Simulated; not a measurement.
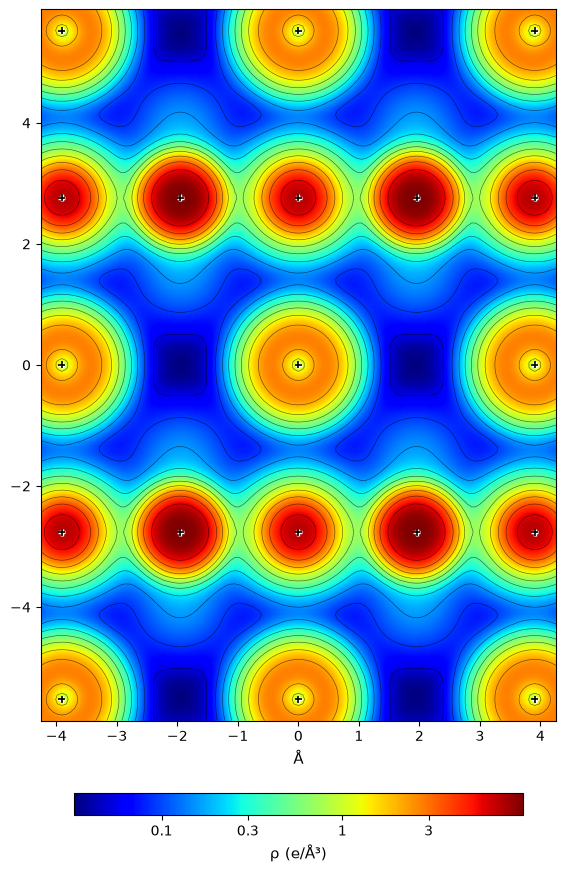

The valence pseudo-density on a plane through atoms (crosses mark nuclei in the plane).

Method: DFT, r2SCAN, plane waves, PAW.

Candidates:
A. BaHfO₃, a = 4.18 Å, b = 4.18 Å, c = 4.18 Å, α = 90.00°, β = 90.00°, γ = 90.00°. Space group Pm-3m; a cell that goes back to a database of computed crystals (as listed there, or changed since), not necessarily the ambient phase; started from the tetragonal perovskite B host prototype, which need not be the ambient phase.
B. SrTiO₃, a = 3.91 Å, b = 3.91 Å, c = 3.91 Å, α = 90.00°, β = 90.00°, γ = 90.00°. Space group Pm-3m; a cell that goes back to a database of computed crystals (as listed there, or changed since), not necessarily the ambient phase; started from the cubic perovskite B host prototype, which need not be the ambient phase; computed without spin polarisation.
C. BaTiO₃, a = 3.97 Å, b = 3.97 Å, c = 4.11 Å, α = 90.00°, β = 90.00°, γ = 90.00°. Space group P4mm; a cell that goes back to a database of computed crystals (as listed there, or changed since), not necessarily the ambient phase; started from the tetragonal perovskite B host prototype, which need not be the ambient phase; computed without spin polarisation.

### Which candidate gave the map?

Candidate B: SrTiO₃ on the (11̄0) plane of the conventional cell, which holds Sr, Ti and O. Ti–O (1.95 Å): ρ is about 0.71 e/Å³ halfway. Sr–O (2.76 Å): the density is about 0.14 e/Å³ at the midpoint.

Time and hardware: 3 timed runs behind this (r2SCAN relaxation; inputs of 5 atoms) took 6.6 to 51 s of wall time each, on 2 threads of AMD EPYC 7R13 (Zen 3). Launch command of the longest: `dft run input.yaml --threads 2 --pin off --max-ram 20275MiB --backend cpu --events-out ev --progress --plain --runs-dir out`. The machines were shared, and the program was a development build.
